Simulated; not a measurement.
System: Be, space group Fm-3m (No. 225) (one of a set of cubic test structures, which need not be the stable phase).

Input of one of the runs behind the figure:
```
crystal:
  lattice:
    - [0.0, 1.568427282888, 1.568427282888]
    - [1.568427282888, 0.0, 1.568427282888]
    - [1.568427282888, 1.568427282888, 0.0]
  atoms:
    - { symbol: Be, position: [0, 0, 0] }
kpoints:
  mp_grid: { grid: [18, 18, 18] }
hamiltonian:
  xc: r2scan
  pseudopotentials:
    kind: all_electron
    nuclear_model: point
    lapw: { basis_error: "0.25 meV" }
scf:
  occupations: { method: fermi_dirac, width: 0.1 }
  convergence: { dr2_threshold: "1e-9 eV" }
  max_iter: 300
output:
  forces: true
  stress: true
```

Launched with:
```bash
dft run input.yaml --threads 2
```

Computed with a development build: equation of state of a cubic crystal from periodic Kohn-Sham density functional theory without spin, third-order Birch-Murnaghan fit to the free energies; pressure of the converged LAPW basis. Level: r2SCAN.

structure type fcc; atoms in cell 1; space group number 225; lattice centring face-centred primitive; k mesh 18×18×18; occupation method Fermi–Dirac; occupation width 0.1 eV; datasets all-electron LAPW; density tolerance 1e−09 eV; bands 6; nucleus point; search for lower states default.

Predict the energy above the lowest point and pressure against volume. The volume takes the values 7.2441, 7.4803, 7.7165, 7.9528, 8.1890 Å³/atom.

A third-order Birch–Murnaghan fit gives V0 = 7.90 Å³/atom, B0 = 120 GPa and B′ = 3.2. The energy above the lowest point is 23.0 meV/atom at volume 7.2441 Å³/atom and 3.6 meV/atom at 8.1890 Å³/atom; the lowest computed point is at volume 7.9528 Å³/atom (0.0 meV/atom), and no other minimum shows. The pressure falls from 12.0 GPa at volume 7.2441 Å³/atom to −4.1 GPa at 8.1890 Å³/atom, and changes sign near 7.90 Å³/atom.

| volume (Å³/atom) | energy above the lowest point (meV/atom) | pressure (GPa) |
| --- | --- | --- |
| 7.2441 | 23.0 | 12.0 |
| 7.4803 | 8.9 | 7.2 |
| 7.7165 | 1.5 | 3.0 |
| 7.9528 | 0.0 | −0.8 |
| 8.1890 | 3.6 | −4.1 |

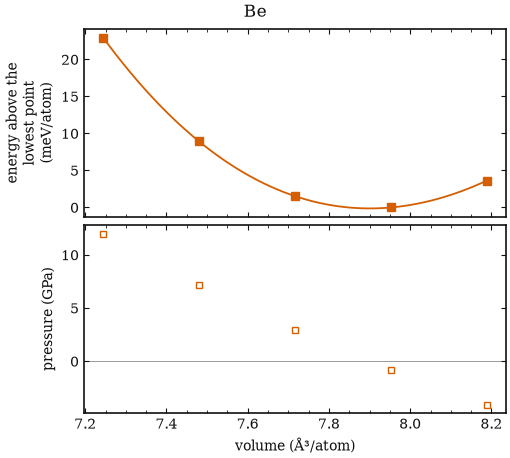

Limits of the calculation: cubic model structure, not the ambient form; modest k-mesh, values are not fully converged in k.
